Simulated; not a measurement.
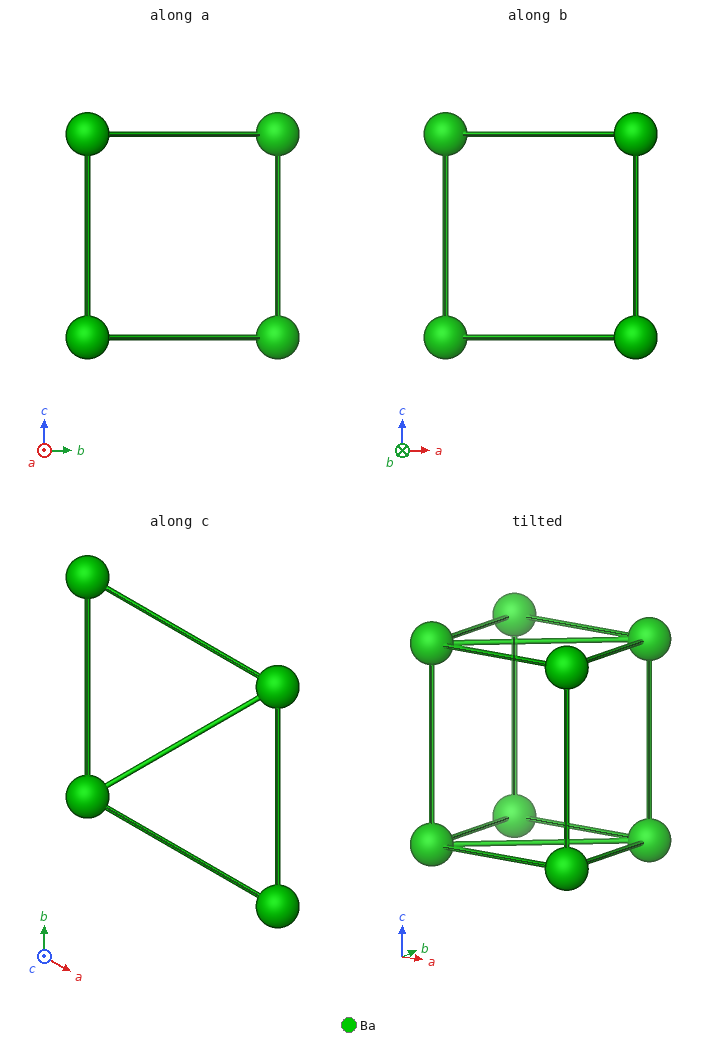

Ball-and-stick representation of a periodic structure, projected along the a axis, along the b axis, along the c axis and slightly off an axis. The conventional unit cell is outlined; an atom on or near a face, edge or corner is repeated at each equivalent position.

Lattice parameters: a = 4.266 Å, b = 4.266 Å, c = 3.952 Å, α = 90.00°, β = 90.00°, γ = 120.00°.

**Write down what is shown as a table of Wyckoff sites.**

Space group P6/mmm (No. 191).
| atom | site | x | y | z |
| --- | --- | --- | --- | --- |
| Ba | 1a | 0.0000 | 0.0000 | 0.0000 |

The model was built from a random cell made by a generator, so it need not be a real form of the element. The final geometry of a relaxation with DFT PBE, scalar-relativistic, plane waves, PAW is shown.

Timing: the PBE cell relaxation behind this needed 77 s on one thread of Intel Xeon at 2.5 GHz (Skylake/Cascade Lake), with a peak memory of 0.51 GiB. The host was shared with other jobs. The program was a development build.
